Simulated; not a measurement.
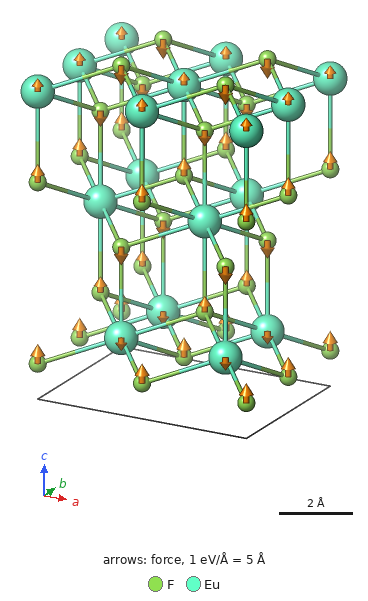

Starting geometry of a slab of composition EuF$_{2}$ (cut from the Fm-3m phase) with the computed forces as orange arrows. A ball-and-stick model of the 2 × 2 repeat of the cell, outlined in the plane, without the vacuum, seen slightly off an axis.

The slab is the (1 1 1) face of EuF2.

Level of theory: DFT PBE+U, scalar-relativistic, plane waves, PAW. Set-up: plane-wave cutoff 420 eV; k-point mesh 9 × 9 × 1; occupations gaussian; smearing width 0.05 eV; U Eu 6.0 eV; collinear spin; dipole correction; atoms relaxed in a fixed cell; force threshold 0.02 eV/Å; at most 60 steps.

Question: Is this structure relaxed? If not, where do the atoms go?

Answer: It isn't relaxed: the largest force vector, on F atoms, is 0.11 eV/Å. The final displacements follow the starting forces only in part (cosine between the two patterns 0.77). The largest moves relative to the layer's centre, 0.049 Å, are those of F atoms. By element the largest moves are F 0.049 Å, Eu 0.012 Å. The cell stays as it was. Among the contacts that change: Eu–F 2.558 → 2.528 Å, Eu–F 2.558 → 2.562 Å. After 1 accepted move (2 points after the start) the energy has fallen by 9.6 meV per cell of the calculation. The largest force component goes from 0.11 to 0.012 eV/Å. The line search rejected the trial step at point 1 of the run, counted from 0. The run took 50 s on 4 threads of Intel(R) Xeon(R) Platinum 8259CL CPU @ 2.50GHz (Skylake/Cascade Lake), on a shared host, peak memory 1.3 GiB.
